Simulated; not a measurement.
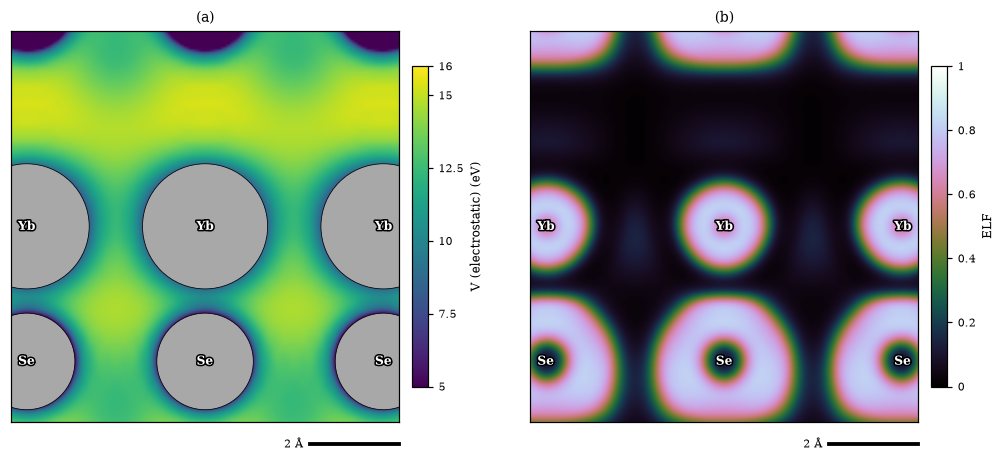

The picture shows: Yb2Se3. (a) electrostatic potential (local pseudopotential plus Hartree) felt by an electron; (b) ELF on the (100) plane of the conventional cell. Grey discs cover the atomic cores in the potential map.

Space group P-4m2; a generated structure, not necessarily the stable one; no Hubbard U on the f states and no spin–orbit coupling; spin-polarised.

These are results of DFT PBE, scalar-relativistic, plane waves, PAW, not measurements.

```
Yb Se
1.0
     3.99278    0.00000    0.00000
     0.00000    3.99278    0.00000
     0.00000    0.00000    8.04227
Yb Se
2 3
Cartesian
  1.9964 0.0000 2.1629
  0.0000 1.9964 5.8794
  0.0000 1.9964 2.8561
  1.9964 0.0000 5.1861
  1.9964 1.9964 0.0000
```

What do the fields say about this system?

- The plane passes through Yb and Se nuclei.
- Yb–Se (3.02 Å): the ELF is about 0.30 at the midpoint and 0.10 at its lowest between the atoms: no localised pair shows between them.
- The features right at Yb lie inside the PAW spheres, where the map follows smoothed inner orbitals and isn't to be read closely.
- Outside the cores the potential energy rises away from the atoms and is highest about 2.1 Å from the nearest atoms; its zero is arbitrary.

Timing: the PBE cell relaxation behind this (5 atoms in its input) took 5.3 min (wall time) on one thread of Intel Xeon 6975P-C (Granite Rapids), with a peak memory of 0.78 GiB. The command was `dft run input.yaml --threads 1 --pin off --max-ram 2560MiB --backend cpu --events-out ev --progress --plain --runs-dir out`. The host was shared, so the time is rough. The program was a development build.
